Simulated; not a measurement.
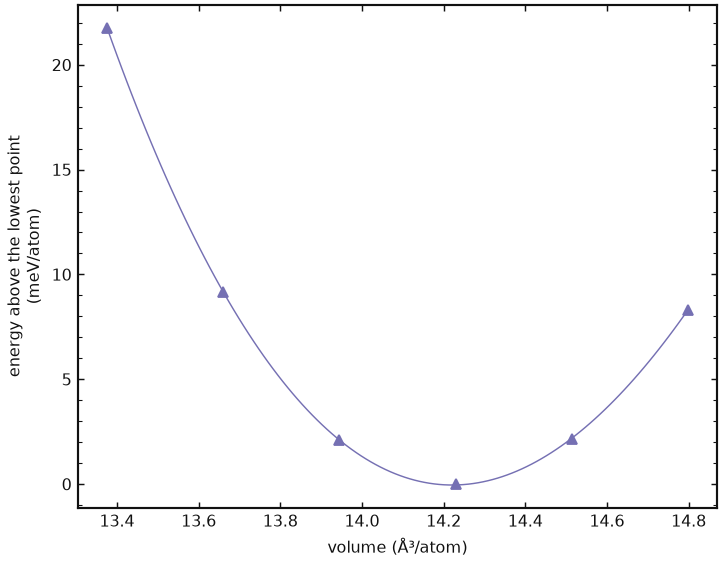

The picture above shows the energy above the lowest point against volume for TeO₃, space group Pm-3m (No. 221) (one of a set of cubic test structures, which need not be the stable phase).

Method: equation of state of a cubic crystal from periodic Kohn-Sham density functional theory without spin, third-order Birch-Murnaghan fit to the free energies; pressure corrected for the finite basis (development build). Level: PBE.

structure type ReO3; atoms in cell 4; space group number 221; lattice centring simple cubic; k mesh 14×14×14; occupation method Fermi–Dirac; occupation width 0.06123 eV; wave cutoff 930 eV; datasets hand-made PAW; density tolerance 1e−09 eV; bands 21; density cutoff ratio 5; search for lower states default.

Give the fitted equation-of-state parameters.

Answer. A third-order Birch–Murnaghan fit gives V0 = 14.22 Å³/atom, B0 = 123 GPa and B′ = 4.9.

Keep in mind: cubic model structure, not the ambient form; modest k-mesh, values are not fully converged in k.
